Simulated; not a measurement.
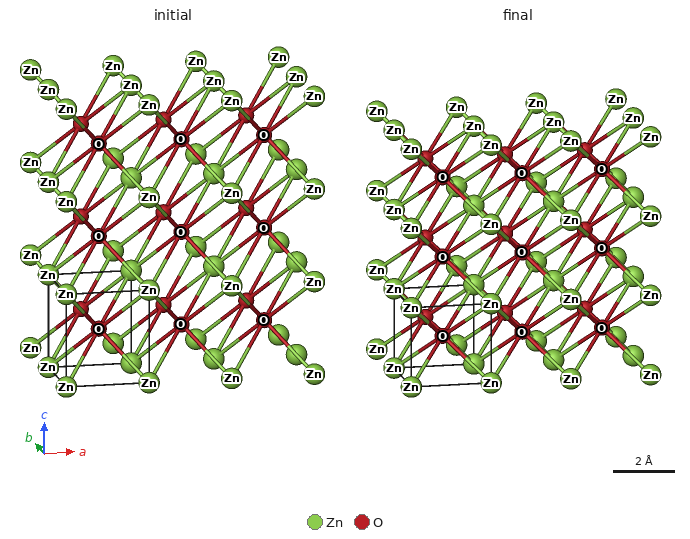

The structure of a crystal of ZnO (a generated structure, set up in P4/mmm) (coarse preliminary run) before (left) and after (right) a relaxation, at one scale.

A ball-and-stick model of the cell of the calculation, repeated 3 × 2 × 3 with one cell outlined, seen slightly off an axis.

Computed with an electronic-structure code, DFT PBE, scalar-relativistic, plane waves, PAW.

Input file:
```yaml
crystal:
  lattice:
    - [2.78814061, 0.0, 0.0]
    - [0.0, 2.78814061, 0.0]
    - [0.0, 0.0, 3.14130519]
  atoms:
    - { symbol: Zn, position: [0.0, 0.0, 0.0] }
    - { symbol: O, position: [0.5, 0.5, 0.5] }
basis:
  ecutwfc: 420
kpoints:
  mp_grid: { grid: [6, 6, 6] }
hamiltonian:
  xc: pbe
scf:
  occupations: { method: gaussian, width: 0.1 }
  lower_state_search: "off"
output:
  forces: true
  stress: true
  eigenvalues: true
relax:
  adjacent_minimum: "off"
  f_tol: 0.04
  max_steps: 70
  cell: { stress_tol: 0.4 }
```

Launched with:
```bash
dft run input.yaml --threads 1 --pin off --max-ram 2048MiB --backend cpu --events-out ev --progress --plain --runs-dir out
```

Summarise the run.

Answer. The energy falls by 299 meV per atom in 5 accepted moves (7 points after the start). All forces vanish by symmetry, so only the cell relaxes. The pressure goes from −20.41 to −0.01 GPa. At 2 points the geometry stayed and the basis and grid were re-selected for the new cell (energy shift of 3.7 meV per atom at most each time). The atoms keep their places relative to the cell (all moves are under 0.005 Å). The drawn cell changes as follows: a = b 2.788 → 2.689 Å (−3.6 %), c 3.141 → 2.689 Å (−14.4 %); the volume changes by −20.4 %. Some distances before and after: Zn1–O2 2.521 → 2.328 Å. The space group (tolerance 0.01 Å) goes from P4/mmm (No. 123) to Pm-3m (No. 221).

Limits of the set-up: the k-point mesh may be coarse for a cell with partly filled bands.

Timing: the PBE cell relaxation behind this (2 atoms in its input) took 6.7 s (wall time) on one thread of Intel Xeon Platinum 8488C (Sapphire Rapids), with a peak memory of 0.43 GiB. The host was shared, and the program was a development build.
